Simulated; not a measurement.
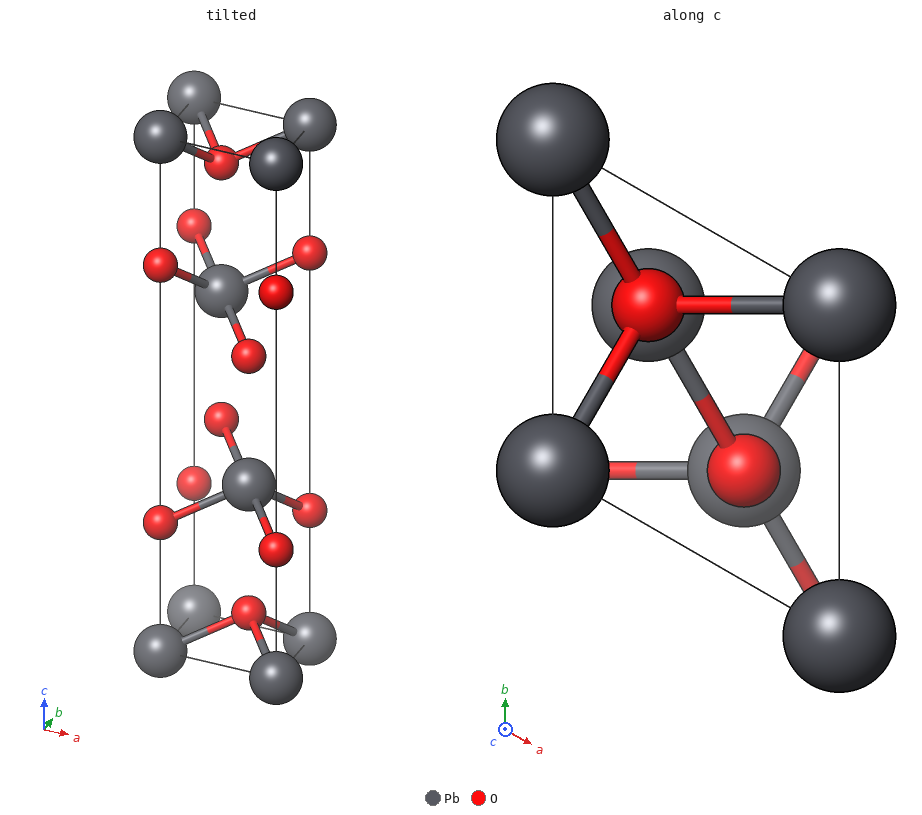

The image is a ball-and-stick drawing of a crystal, viewed slightly off an axis and along the c axis. Thin lines show the conventional unit cell, with boundary atoms drawn in all their periodic places. Cell: a = 3.48 Å, b = 3.48 Å, c = 11.82 Å, α = 90.00°, β = 90.00°, γ = 120.00°.

The structure comes from a structure type filled with these elements by a generator (whether the compound takes this form wasn't checked). Earlier steps of the study may have refined or changed the cell and positions. A calculation with the program used it as input.

Characterise what is shown.

Answer. It has the composition PbO$_{2}$. The atoms follow space group R-3m (No. 166); the Bravais lattice is rhombohedral (trigonal R). In the cell are 3 Pb, 6 O, which makes 3 formula units. Pb is coordinated by six O in a distorted octahedral arrangement at about 2.2 Å. O is coordinated by three Pb in a trigonal pyramidal arrangement at about 2.2 Å. The contacts within bonding distance build PbO2 layers parallel to (001).

Results below were computed with DFT PBE+D3(BJ), scalar-relativistic, plane waves, PAW; the settings were an energy cutoff of 420 eV, k-points about 0.12 Å⁻¹ apart, Gaussian smearing of 0.1 eV, no spin polarisation.

Does it come out as a metal, or with a gap?

Answer. No gap: in this calculation bands cross the Fermi level.

What are the atomic charges by Bader's partition?

Answer. Pb +1.98 e; O -0.99 e.

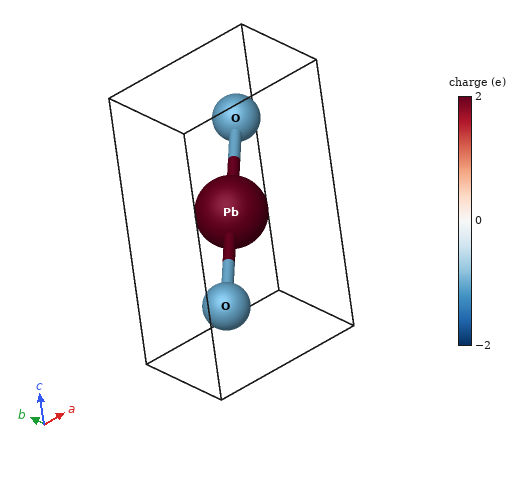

The atoms coloured by those charges. The run's cell of 3 atoms is drawn in a reduced setting, so axes and origin can differ from the first picture.

Can this geometry be taken as optimised?

Answer. Yes. All forces vanish to within 0.01 eV/Å. The pressure is 0.0 GPa, close to zero.

Timing: the PBE+D3(BJ) single point behind this (3 atoms in its input) took 63 s of wall time on one thread of Arm Neoverse V2, with a peak memory of 0.78 GiB. Launch command: `dft run input.yaml --threads 1 --pin off --max-ram 2048MiB --backend cpu --events-out ev --progress --plain --runs-dir out`. The host was shared with other jobs. The program was a development build.
